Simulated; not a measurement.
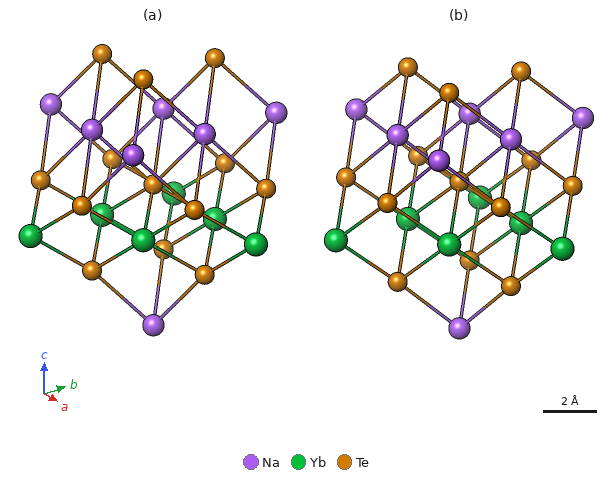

The structure of crystalline NaYbTe₂ (built on the NaFeO2 type) (coarse preliminary run) before (left) and after (right) a relaxation, at one scale.

Style: ball-and-stick. Shown: the atoms within 5.8 Å of the atom that moves most (axes of the conventional cell (3 times the calculation's cell)), slightly off an axis. Lengths and directions refer to the drawn axes.

Theory: DFT PBE+U, scalar-relativistic, plane waves, PAW.

Input
```yaml
crystal:
  lattice:
    - [2.1730287733, 1.2545987472, 7.8889236702]
    - [-2.1730287733, 1.2545987472, 7.8889236702]
    - [0.0, -2.5091974945, 7.8889236702]
  atoms:
    - { symbol: Na, position: [0.5, 0.5, 0.5] }
    - { symbol: Yb, position: [0.0, 0.0, 0.0], spin: 0.05 }
    - { symbol: Te, position: [0.2667, 0.2667, 0.2667] }
    - { symbol: Te, position: [0.7333, 0.7333, 0.7333] }
basis:
  ecutwfc: 420
  ecutrho_ratio: 4
kpoints:
  mp_grid: { grid: [6, 6, 6] }
hamiltonian:
  xc: pbe
  hubbard: { sites: [{ species: Yb, l: f, u_eff: 6.0 }] }
scf:
  occupations: { method: gaussian, width: 0.05 }
  lower_state_search: "off"
output:
  forces: true
  stress: true
  eigenvalues: true
  populations: true
magnetization:
  spin_polarized: true
relax:
  f_tol: 0.04
  max_steps: 40
  cell: { stress_tol: 0.4, fix: [volume] }
checkpoint:
  read: start.run
  write: ck
  compress: false
  write_wavefunctions: false
  write_every: 100000
```

Launched with:
```bash
dft run input.yaml --threads 2 --pin off --max-ram 2662MiB --backend cpu --events-out ev --progress --plain --runs-dir out
```

> Summarise the run.

The largest moves relative to the cell, 0.29 Å, are those of Te3 and Te4. Te4 goes along +c. Yb and Na stay in place. The drawn cell changes at constant volume: a = b 4.346 → 4.369 Å (+0.5 %), c 23.667 → 23.420 Å (−1.0 %). Among the contacts that change: Na1–Te3 3.450 → 3.250 Å, Yb2–Te3 2.964 → 3.131 Å. Among the angles between lasting bonds that change: Na1–Te4–Yb2 168.8° → 177.2°, Na1–Te4–Na1 78.1° → 84.5°, Te3–Na1–Te4 101.9° → 95.5°. The space group stays R-3m (No. 166). Over 2 accepted moves (3 points after the start) the energy falls by 93.9 meV per atom. The largest force component goes from 1.3 to 0.0059 eV/Å. The pressure goes from 3.17 to 0.14 GPa. The SCF was repeated once at an unchanged geometry on a basis and grid sized afresh for the cell, which shifted the energy by less than 0.05 meV per atom at most. The program noted that the starting moments weren't kept.

Cost: the PBE+U fixed-volume relaxation behind this (4 atoms in its input) took 43 s of wall time on 2 threads of Arm Neoverse V2, with a peak memory of 0.7 GiB. The host was shared, and the program was a development build.
